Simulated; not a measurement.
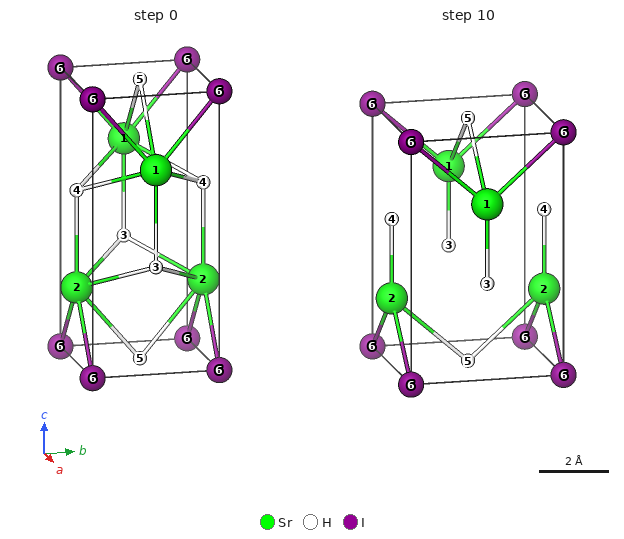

The structure of solid Sr₂H₃I (built on the Ti2CuSb3 type) (coarse preliminary run) before (left) and after (right) a relaxation, at one scale.

A ball-and-stick model of the cell of the calculation, seen slightly off an axis.

Case: Ti2CuSb3 type (P-4m2, No. 115).

Computed with DFT PBE, scalar-relativistic, plane waves, PAW. Settings: plane-wave cutoff 420 eV; k-point mesh 4 × 4 × 2; occupations gaussian; smearing width 0.1 eV; no spin polarisation; cell and atoms relaxed; force threshold 0.04 eV/Å; at most 70 steps.

Q: Summarise the run.

A: The largest moves relative to the cell, 0.094 Å, are those of H3 and H4. H4 goes along −c. By element the largest moves are H 0.094 Å, Sr 0.061 Å. I stays in place. Cell: a = b 3.819 → 4.592 Å (+20.2 %), c 8.414 → 7.320 Å (−13.0 %). Volume +25.8 %. Some distances before and after: Sr1–H3 2.928 → 2.392 Å, Sr1–H4 2.869 → 3.363 Å, Sr1–I6 2.958 → 3.063 Å, Sr1–H5 2.958 → 3.063 Å. Bond angles that change, for instance: I6–Sr2–I6 80.4° → 97.1°, Sr1–I6–Sr1 80.4° → 97.1°, Sr1–I6–Sr2 125.7° → 116.0°. The space group stays P-4m2 (No. 115). Over 8 accepted moves (10 points after the start) the energy falls by 1.128 eV per cell of the calculation. The largest force component goes from 1.2 to 0.022 eV/Å. The pressure goes from 4.80 to 0.03 GPa. At 2 points the geometry stayed and the basis and grid were re-selected for the new cell (energy shift of 39.3 meV per cell of the calculation at most each time). The run took 39 s on 1 thread of Intel(R) Xeon(R) Platinum 8124M CPU @ 3.00GHz (Skylake/Cascade Lake) (shared host), peak memory 0.4 GiB.
